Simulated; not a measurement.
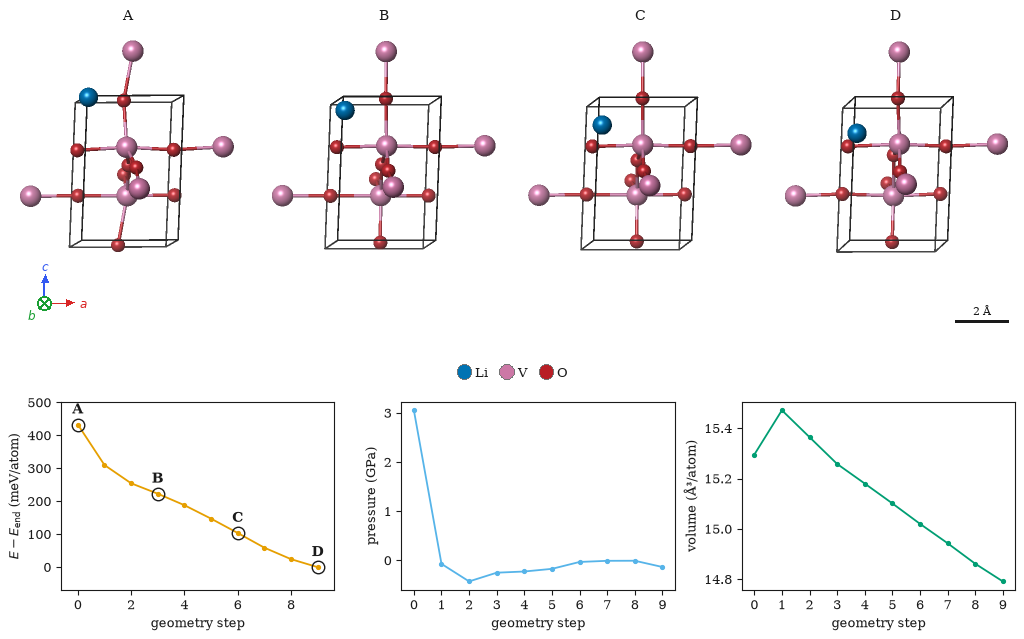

Frames of a relaxation of crystalline LiV2O5 (a generated structure, set up in P1) (coarse preliminary run), marked on the history of the run. Style: ball-and-stick. Shown: the cell of the calculation, from a free direction.

Method: DFT PBE, scalar-relativistic, plane waves, PAW. Set-up: plane-wave cutoff 420 eV; k-point mesh 6 × 6 × 6; occupations gaussian; smearing width 0.2 eV; no spin polarisation; cell and atoms relaxed; force threshold 0.025 eV/Å; at most 60 steps.

Q: What happens along the run?

A: The run was cut off at its time limit before it had confirmed the relaxation, so the last structure need not be the relaxed one. The largest move relative to the cell is that of the Li atom, 1.54 Å along [0 −1 −1]. By element the largest moves are Li 1.54 Å, O 0.65 Å, V 0.34 Å. The drawn cell changes as follows: a 3.652 → 3.709 Å (+1.5 %), b 6.277 → 6.126 Å (−2.4 %), c 6.118 → 6.126 Å (+0.1 %), α 119.3° → 121.8°, β 89.8° → 89.9°, γ 89.5° → 90.1°; the volume changes by −3.3 %. Near-neighbour distances that change, for instance: Li–O 3.912 → 2.247 Å, Li–O 3.476 → 1.934 Å, Li–O 3.433 → 1.931 Å, Li–O 3.445 → 1.972 Å. New bonds form: Li–O (3.43 → 1.93 Å), Li–O (3.45 → 1.97 Å), Li–O (3.48 → 1.93 Å), Li–O (3.91 → 2.25 Å). Among the angles between lasting bonds that change: V–O–V 162.1° → 137.9°, O–V–O 78.3° → 92.9°, O–V–O 127.5° → 113.7°. The space group stays P1 (No. 1). The energy falls by 433 meV per atom in 9 geometry steps. Largest force component: 5.9 eV/Å at the start, 0.52 eV/Å at the end. The pressure goes from 3.06 to −0.13 GPa. Cost: 9.7 min on 1 thread of Arm Neoverse V2, on a shared host, peak memory 0.63 GiB. From step 0 to 3: the Li atom moves most (0.51 Å), volume −0.2 %, energy −210 meV per atom. From step 3 to 6: the Li atom moves most (0.57 Å), volume −1.6 %, energy −119 meV per atom. From step 6 to 9: the Li atom moves most (0.53 Å), volume −1.5 %, energy −104 meV per atom.
